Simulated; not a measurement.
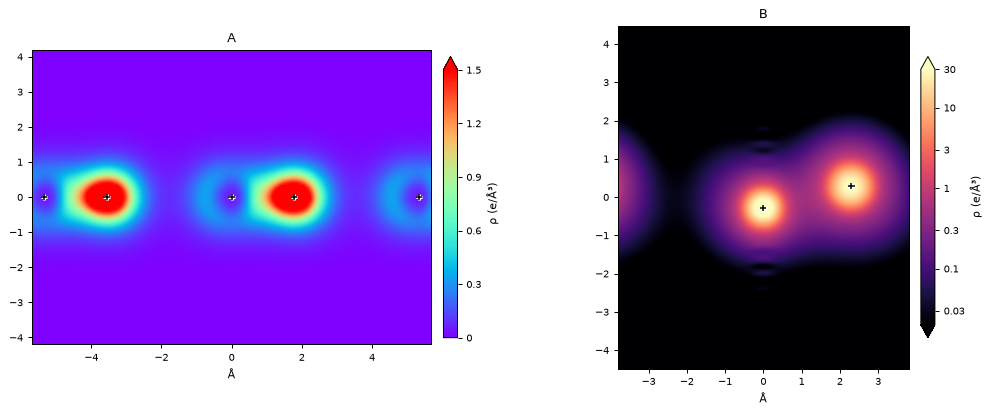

The valence pseudo-density of 2 systems, each on a plane through atoms (crosses mark nuclei in the plane).

Method: DFT, PBEsol, plane waves, PAW.

System 1: GaAs (slab), the (110) plane of the calculation cell, a cut from vacuum to vacuum. Started from the honeycomb monolayer prototype, which need not be the ambient phase.

```
Ga As
1.0
     3.98738    0.00000    0.00000
    -1.99369    3.45317    0.00000
     0.00000    0.00000   24.60000
Ga As
1 1
Direct
  0.33333 0.66667 0.32189
  0.66667 0.33333 0.34477
```

System 2: SiC (slab), the (110) plane of the calculation cell, a cut from vacuum to vacuum. Started from the honeycomb monolayer prototype, which need not be the ambient phase.

```
Si C
1.0
     3.08536    0.00000    0.00000
    -1.54268    2.67200    0.00000
     0.00000    0.00000   24.60000
Si C
1 1
Direct
  0.33333 0.66667 0.33333
  0.66667 0.33333 0.33333
```

Match each panel to its system.

Panel A is system 2, SiC: the plane holds Si and C. Si–C (1.78 Å): the density is about 1 e/Å³ at the midpoint. Panel B is system 1, GaAs: the plane holds Ga and As. Ga–As (2.37 Å): the density is about 0.55 e/Å³ at the midpoint.

Of two timed runs behind this (PBEsol relaxation; inputs of 2 atoms), the shorter needed 10 s of wall time and the longer 18 s, on one NVIDIA H100 GPU, with 2 threads of AMD EPYC 7R13 (Zen 3). The hosts were shared with other jobs. The program was a development build.
